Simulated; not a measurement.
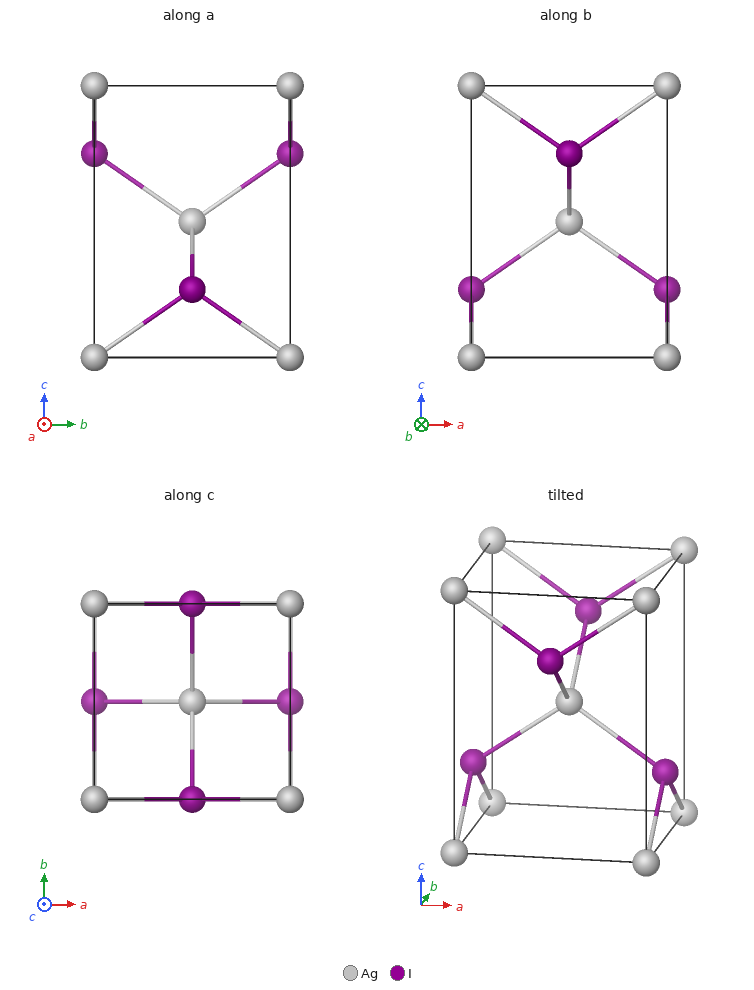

Structure drawing (ball-and-stick), viewed along the a axis, along the b axis, along the c axis and slightly off an axis. The edges of the conventional unit cell are marked.

Lattice parameters: a = 4.7363 Å, b = 4.7363 Å, c = 6.5771 Å, α = 90.000°, β = 90.000°, γ = 90.000°.

Give the structure in the form of a CIF in P1 with every atom of the cell.

```cif
data_structure
_symmetry_space_group_name_H-M 'P 1'
_symmetry_Int_Tables_number 1
_cell_length_a 4.7363
_cell_length_b 4.7363
_cell_length_c 6.5771
_cell_angle_alpha 90.000
_cell_angle_beta 90.000
_cell_angle_gamma 90.000
_cell_volume 147.54
loop_
_atom_site_label
_atom_site_type_symbol
_atom_site_fract_x
_atom_site_fract_y
_atom_site_fract_z
_atom_site_occupancy
Ag1 Ag 0.0000 0.0000 0.0000 1
I1 I 0.0000 0.5000 0.2500 1
Ag2 Ag 0.5000 0.5000 0.5000 1
I2 I 0.5000 0.0000 0.7500 1
```

Origin of the cell: a structure type filled with these elements by a generator (whether the compound takes this form wasn't checked). The cell was then strained or its atoms displaced on purpose. It was run through an electronic-structure code as a DFT input.

Cost: the r2SCAN single point behind this (2 atoms in its input) took 4.3 s of wall time on 4 threads (processor not recorded). The program was a development build.
